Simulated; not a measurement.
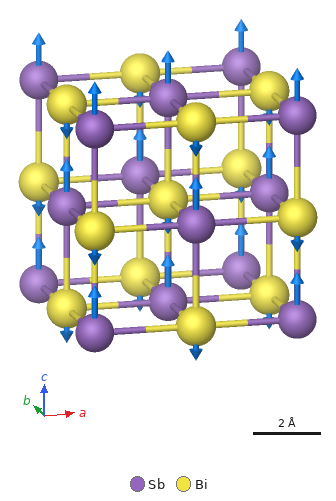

One vibrational mode of solid BiSb (a generated structure) at a fixed volume at the zone centre. Displacements are drawn as blue arrows; their common scale and sign are arbitrary. The picture is a ball-and-stick view of the conventional cell (4 times the calculation's cell), seen slightly off an axis. Lengths and directions refer to the drawn axes.

Level of theory: DFT LDA, scalar-relativistic, plane waves, PAW.

Input
```yaml
crystal:
  lattice:
    - [0.0, 3.1561, 3.1561]
    - [3.1561, 0.0, 3.1561]
    - [3.1561, 3.1561, 0.0]
  atoms:
    - { symbol: Sb, position: [0.0, 0.0, 0.0] }
    - { symbol: Bi, position: [0.5, 0.5, 0.5] }
basis:
  ecutwfc: 420
kpoints:
  mp_grid: { grid: [12, 12, 12] }
hamiltonian:
  xc: lda
scf:
  occupations: { method: fermi_dirac, width: 0.15 }
output:
  eigenvalues: true
phonons:
  method: dfpt
  eigenvectors: true
```

Launched with:
```bash
dft run input.yaml --threads 1 --pin off --max-ram 1228MiB --backend cpu --events-out ev --progress --plain --runs-dir out
```

The frequencies depend somewhat on the k-mesh and the smearing.

What mode is this, and where does it lie in the spectrum?

This is the T₁u mode (triply degenerate; one member of the set is drawn) at 87i cm⁻¹, the only optical level, infrared-active by symmetry. The Sb sublattice moves against the Bi sublattice, along c; the kinetic energy is shared as Sb 63 %, Bi 37 %. In this calculation the crystal has no gap, so free carriers would screen its infrared response. The frequency is imaginary, so the structure is unstable against this distortion. Freezing in the drawn pattern lowers the space group from Fm-3m to I4mm (No. 107).

The LDA phonon run behind this took 1.7 min (wall time) on one thread of Arm Neoverse N1, with a peak memory of 0.85 GiB. The host was shared with other jobs. The program was a development build.
